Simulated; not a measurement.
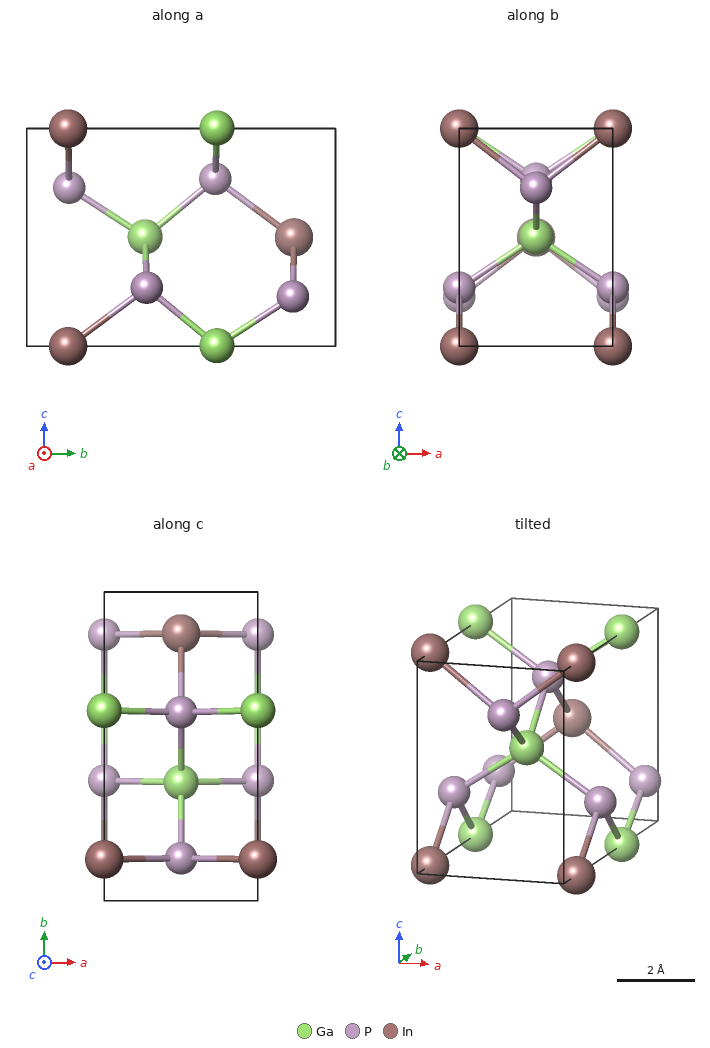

Crystal structure, ball-and-stick style, seen along the a axis, along the b axis, along the c axis and slightly off an axis. The wireframe shows the conventional unit cell.

Lattice parameters: a = 4.0047 Å, b = 8.0500 Å, c = 5.6736 Å, α = 90.000°, β = 90.000°, γ = 90.000°.

**Record the structure as a CIF in P1 with every atom of the cell, with free fractional coordinates to two decimals.**

```cif
data_structure
_symmetry_space_group_name_H-M 'P 1'
_symmetry_Int_Tables_number 1
_cell_length_a 4.0047
_cell_length_b 8.0500
_cell_length_c 5.6736
_cell_angle_alpha 90.000
_cell_angle_beta 90.000
_cell_angle_gamma 90.000
_cell_volume 182.90
loop_
_atom_site_label
_atom_site_type_symbol
_atom_site_fract_x
_atom_site_fract_y
_atom_site_fract_z
_atom_site_occupancy
Ga1 Ga 0.00 0.62 0.00 1
P1 P 0.50 0.61 0.77 1
Ga2 Ga 0.50 0.38 0.50 1
P2 P 0.00 0.39 0.27 1
In1 In 0.00 0.13 0.00 1
P3 P 0.50 0.14 0.73 1
In2 In 0.50 0.87 0.50 1
P4 P 0.00 0.86 0.23 1
```

The model was built from a structure type filled with these elements by a generator (whether the compound takes this form wasn't checked). Earlier steps of the study, as a rule a relaxation of our own, may have changed the cell and positions, so they can lie some per cent off the listed ones. The program was used for an electronic-structure calculation on it.

Run time: the HSE06 single point behind this (8 atoms in its input) took 2.7 min of wall time on 4 threads of Arm Neoverse V1, with a peak memory of 3.5 GiB. Command: `dft run input.yaml --threads 4 --pin off --max-ram 6451MiB --backend cpu --events-out ev --progress --plain --runs-dir out`. The host was shared with other jobs. The program was a development build.
